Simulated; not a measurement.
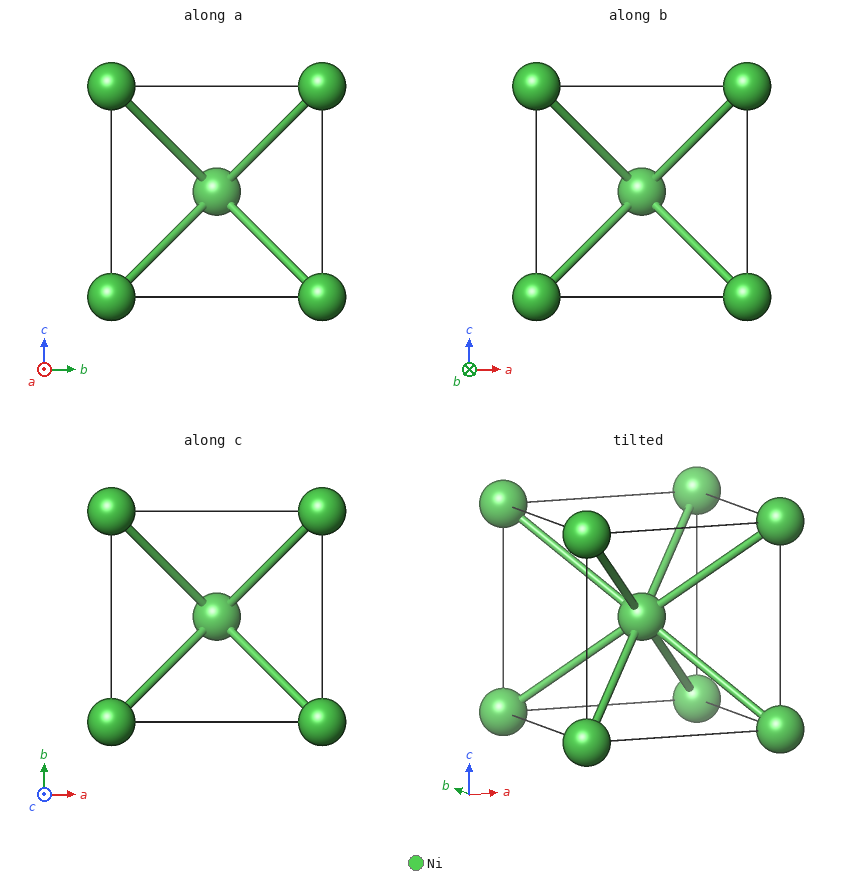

The image is a ball-and-stick drawing of a crystal, viewed along the a axis, along the b axis, along the c axis and slightly off an axis. The edges of the conventional unit cell are marked.

Lattice parameters: a = 2.648 Å, b = 2.648 Å, c = 2.648 Å, α = 90.00°, β = 90.00°, γ = 90.00°. Put a along x and b in the xy plane.

From the views, write a POSCAR file.

```
Ni
1.0
     2.648    0.000    0.000
     0.000    2.648    0.000
     0.000    0.000    2.648
Ni
2
Direct
  0.0000 0.0000 0.0000
  0.5000 0.5000 0.5000
```

The starting point was a structure type filled with this element by a generator (whether the element takes this form wasn't checked). Earlier steps of the study may have refined or changed the cell and positions. It went into a calculation with the program.

At this level of theory the cell isn't at rest (compressed, at 24 GPa), so its distances can differ from those at equilibrium, the more so the softer the solid.

The run behind this took 2.2 s (wall time) on 2 threads of AMD EPYC 9R45 (Zen 5). The host was shared, and the program was a development build.
